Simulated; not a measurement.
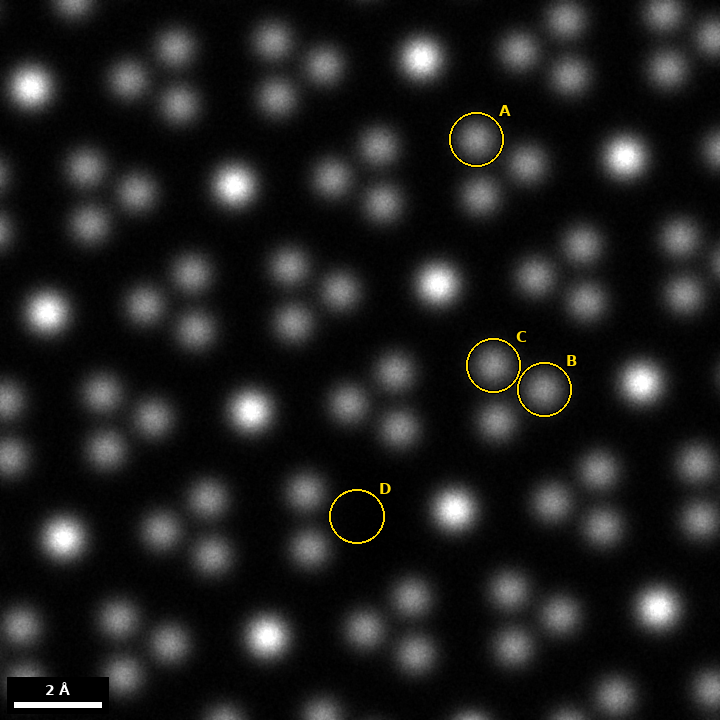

Dark-field STEM-like image of In (Pm-3n, No. 223) along [111]. The image is simulated as a sum over atoms of Z^1.6, blurred by a 0.71 Å probe (no channelling). The probe carries 15 % of its weight in a tail 2.5 times as wide. Shot noise was added.

The sample is 1 repeat (11.0 Å) thick. One point defect was put into the perfect crystal, without relaxing the atoms around it. Brightness is counted from the darkest point of the image. Host structure: the geometry relaxed with DFT, BLYP, plane waves (420 eV) with PAW, scalar-relativistic; the starting structure was generated, so it need not be a known form of this composition.

> Which ringed column holds the defect, and does it scatter more or less than its equals?

D; it scatters less. The column holds 1 atom (In) through the sample, and one In atom is missing, so its peak vanishes.

Cost: the BLYP relaxation behind this (8 atoms in its input) took 11 s of wall time on 4 threads of Arm Neoverse V2, with a peak memory of 0.81 GiB. The host was shared, so the time is rough. The program was a development build.
